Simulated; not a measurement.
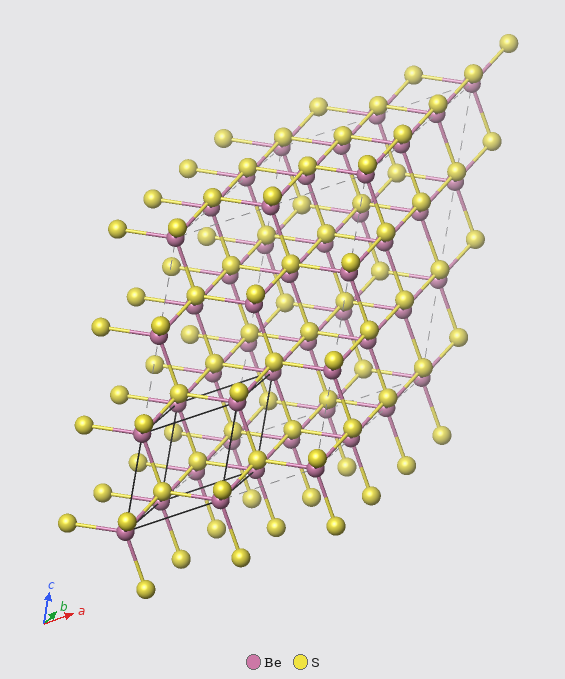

The structure above is drawn in ball-and-stick style and viewed slightly off an axis. The simulation cell (solid box) is repeated to 2×3×3 cells. Some neighbours outside the box are added.

The calculation's input:
```yaml
crystal:
  lattice:
    - [-0.0657638974, 2.4415715199, 2.4415715199]
    - [2.4415715199, -0.0657638974, 2.4415715199]
    - [2.4415715199, 2.4415715199, -0.0657638974]
  atoms:
    - { symbol: Be, position: [-0.0011243167, -0.0011243167, -0.0011243167] }
    - { symbol: S, position: [0.2511243167, 0.2511243167, 0.2511243167] }
kpoints:
  mp_grid: { grid: [6, 6, 6] }
hamiltonian:
  xc: pbe
scf:
  occupations: { method: fixed }
gw:
  n_empty_bands: 126
  ecut_chi: 150
  qp_bands: [v2, c2]
  qp_kpoints: band_edges
  screening: { model: contour_deformation }
```

Calculation details: G0W0 on PBE, plane waves, PAW; a 420 eV plane-wave basis, the zone sampled with 6×6×6 points, no spin polarisation.

What does the calculation say: metal or gapped?

Answer. An insulator with a GW gap of 4.38 eV on the k-mesh; by the Kohn–Sham levels that the GW step starts from, with a gap of 3.06 eV, indirect; the smallest direct gap is 5.04 eV.

The structure comes from a structure type filled with these elements by a generator (whether the compound takes this form wasn't checked). Earlier steps of the study, as a rule a relaxation of our own, may have changed the cell and positions, so they can lie some per cent off the listed ones. It went into a calculation with the program.

Time and hardware: the run behind this (2 atoms in its input) needed 15 s of wall time on one NVIDIA H100 GPU, with 2 threads of AMD EPYC 7R13 (Zen 3). The host was shared, and the program was a development build.
